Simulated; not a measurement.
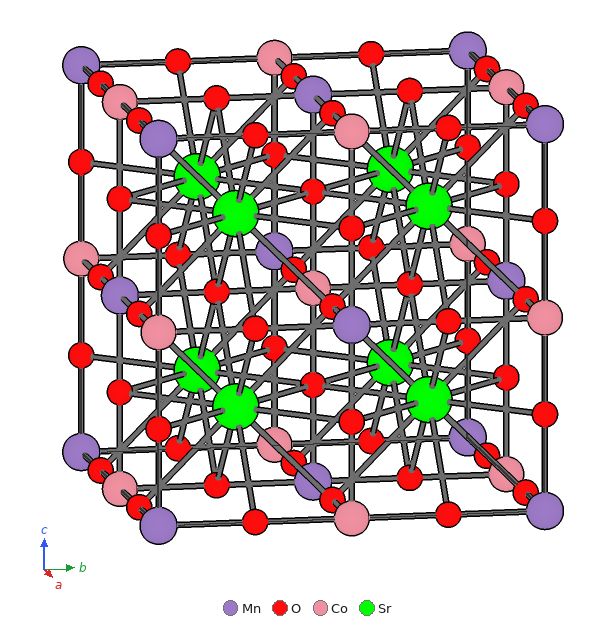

Structure drawing (ball-and-stick), viewed slightly off an axis. The wireframe shows the conventional unit cell. Cell: a = 7.82 Å, b = 7.82 Å, c = 7.82 Å, α = 90.00°, β = 90.00°, γ = 90.00°.

Provenance: a generated cell, made by putting these elements into a known structure type (the compound may or may not exist in this form); not relaxed. The program was used for an electronic-structure calculation on it.

**Summary of the structure:**

The compound is Sr2MnCoO6. Space group Fm-3m (No. 225), lattice face-centred cubic. This arrangement goes by the name double perovskite (elpasolite, K₂NaAlF₆ type). With Z = 4, the cell contains 8 Sr, 4 Mn, 4 Co, 24 O. About every Mn there are six O in an octahedral arrangement at about 2.0 Å. The neighbours of O are four Sr, one Mn and one Co in a distorted octahedral arrangement (about 2.8 Å to Sr, 2.0 Å to Mn, 2.0 Å to Co). Each Co is bonded to six O in an octahedral arrangement at about 2.0 Å. Sr bonds to twelve O in a cuboctahedral arrangement at about 2.8 Å. The bonds build a three-dimensional framework.

The numbers come from DFT, PAW plane waves, PBE, using plane waves to 420 eV, k-points about 0.28 Å⁻¹ apart, Fermi-Dirac smearing of 0.12 eV, collinear spins.

**Which atoms carry magnetic moments in this run, and how do they order?**

The state reached is ferromagnetic. Sizes: Mn 2.5 μB and Co 2.1 μB; net moment 6.1 μB in the run's cell of 10 atoms.

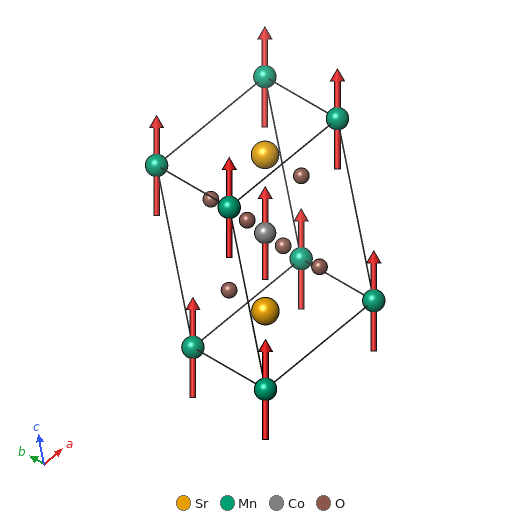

Site moments above 0.25 μB as arrows, small induced ones on non-metal atoms left out (red along the largest or up, blue against, purple across). The run's cell of 10 atoms is drawn, so axes and origin can differ from the first picture.

**What is the band gap, if any?**

A metal: bands cross the Fermi level.

**Predict the Bader charges.**

Sr +1.61 e; Mn +1.79 e; Co +1.57 e; O -1.10 e.

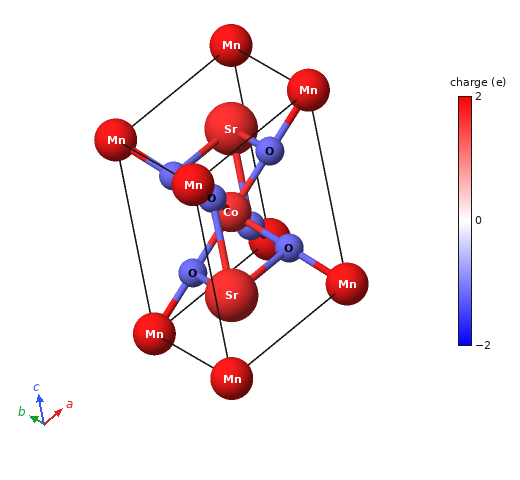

The atoms coloured by those charges. The run's cell of 10 atoms is drawn, so axes and origin can differ from the first picture.

**Is this the optimised geometry for these settings?**

No. The largest force is 0.26 eV/Å, on O. The pressure is -6.7 GPa, so the cell would contract.

The run behind this (10 atoms in its input) needed 71 s (wall time) on 2 threads (processor not recorded). The program was a development build.
